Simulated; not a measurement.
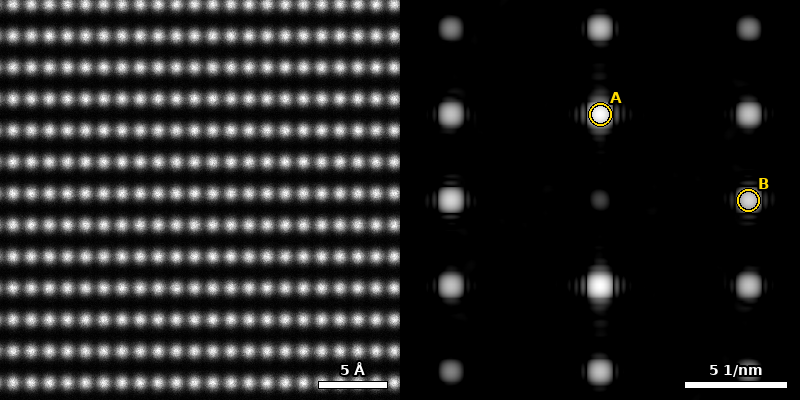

Z-contrast image of a crystal. The image is simulated as a sum over atoms of Z^1.7, blurred by a 0.84 Å probe (no channelling). Shot noise was added.

The right panel is the modulus of the image's Fourier transform on a logarithmic scale.

Which lattice spacings do the marked spots stand for, and what angle do A and B enclose?

Answer. A: 2.4 Å, B: 1.4 Å; A and B enclose about 90°.

The crystal is Pt (P6_3/mmc, No. 194) along [210]; the spots are (0 0 -2) and (1 -2 0). Model: the end point of a relaxation at fixed volume with DFT r2SCAN, scalar-relativistic, plane waves, PAW; the starting structure was generated, so it need not be a known form of this composition.

The r2SCAN fixed-volume relaxation behind this (2 atoms in its input) needed 28 s on 2 threads (processor not recorded). The program was a development build.
